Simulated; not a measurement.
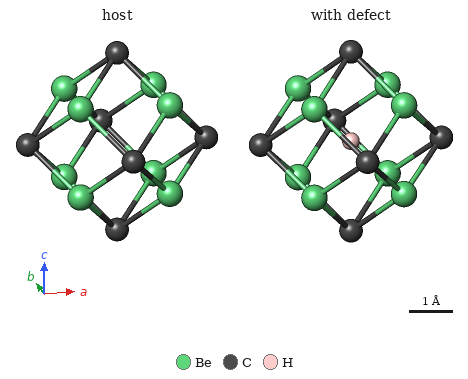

Left: perfect Be2C. Right: the same region with one point defect, after relaxing the atoms in a supercell of 96 sites. A ball-and-stick model of the atoms within 3.3 Å of one point, seen slightly off an axis.

Computed with DFT, PBEsol, PAW, plane waves. (plane-wave cutoff 420 eV; k-point mesh 1 × 1 × 1; mesh shifted by (0.25, 0.25, 0.25); collinear spin) Fermi-Dirac smearing of 0.01 eV. The axes drawn are those of the host's conventional cell.

### What kind of defect was made?

An extra hydrogen atom is put between the host's atoms (an interstitial).

The charge state of the cell is 0.

### What does the relaxation do around it?

The H atom starts at a place that has, in the undisturbed host, about 8 Be at 1.86 to 1.87 Å, 6 C at 2.15 to 2.16 Å around it and ends with 8 Be at 1.87 to 1.88 Å, 6 C at 2.18 to 2.19 Å. Of the host's atoms, a carbon atom moves furthest from its site, by 0.03 Å. The cell's net moment is 1.00 μB.

The PBEsol relaxation behind this (97 atoms in its input) needed 16 s of wall time on 8 threads of Intel Xeon 6975P-C. The command was `dft run in.yaml --threads 8 --pin off --max-ram 13300MiB --runs-dir r --events-out ev --progress --plain`. The machine was shared, and the program was a development build.
